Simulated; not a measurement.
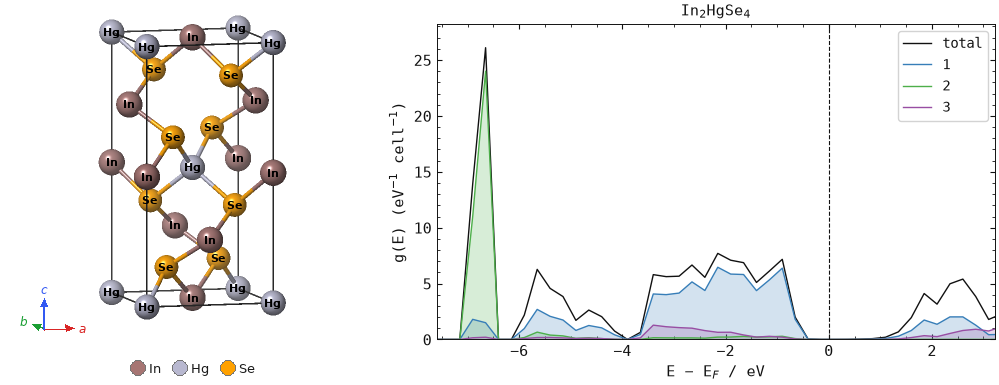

Density of states, beside the structure. Energies are counted from the Fermi level. The partial curves are projected on Löwdin-orthogonalised atomic shells.

Calculation on In$_{2}$HgSe$_{4}$, space group I-4 (No. 82), 7 atoms in the cell, a structure borrowed from another compound.

DFT with PBE, PAW plane waves, no spin polarisation, 5×5×5 k mesh, 420 eV cutoff.

The numbered curves are projections. Which is which? The candidates: Hg 5d, In 5p, Se 4p.

1 is Se 4p; 2 is Hg 5d; 3 is In 5p.

Metal or insulator, going by the density of states?

There is a gap; over the k points computed it is 0.66 eV.

The structure was built from a prototype or by substitution, so it need not be a known phase. The atoms aren't at rest in this cell (largest force 0.5 eV/Å), so the relaxed material can differ. Spin-orbit coupling is left out, which matters for Hg.

Time and hardware: the run behind this (7 atoms in its input) took 2.7 min of wall time on one thread (processor not recorded). The program was a development build.
